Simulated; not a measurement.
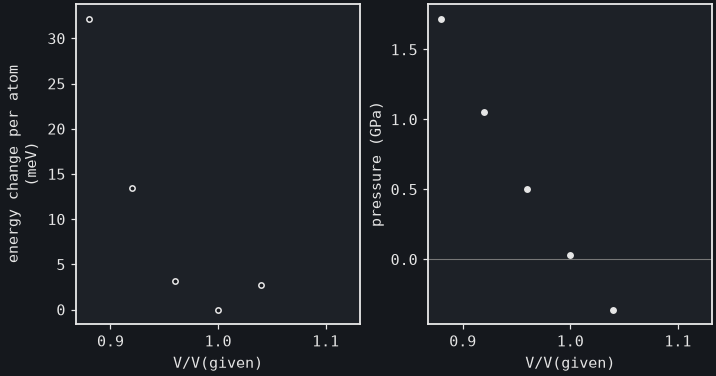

The figure shows the energy change per atom and pressure against V/V(given) for Sr, space group P6_3/mmc (No. 194).

Cell as given: a = 4.305 Å, b = 4.305 Å, c = 14.060 Å, α = 90.00°, β = 90.00°, γ = 120.00°; 4 atoms.

Method: plane-wave DFT, scalar-relativistic PAW made under PBE with cores redone for the functional, no dispersion; the given relaxed cell is scaled uniformly, energy at zero smearing counts from the unscaled cell, pressure at the given Fermi-Dirac smearing is positive in compression. Level: BLYP, no spin polarisation.

| setting | value |
| --- | --- |
| wave cutoff | 420 eV |
| smearing width | 0.1 eV |
| k mesh | 10×10×3 |

V(given) is 56.41 Å³/atom.

The points at V/V(given) 1.08 and 1.12 are left out of the plot. What values does the calculation give there?

```tsv
V/V(given)	energy change per atom (meV)	pressure (GPa)
1.08	10.39	-0.68
1.12	22.12	-0.95
```

Time and hardware: 7 timed runs behind this (BLYP equation of state; inputs of 4 atoms) needed 2 to 4.4 s of wall time each (median 2.7 s), on 2 threads of Intel Xeon 6975P-C (Granite Rapids). The hosts were shared, so the times are rough. The program was a development build.
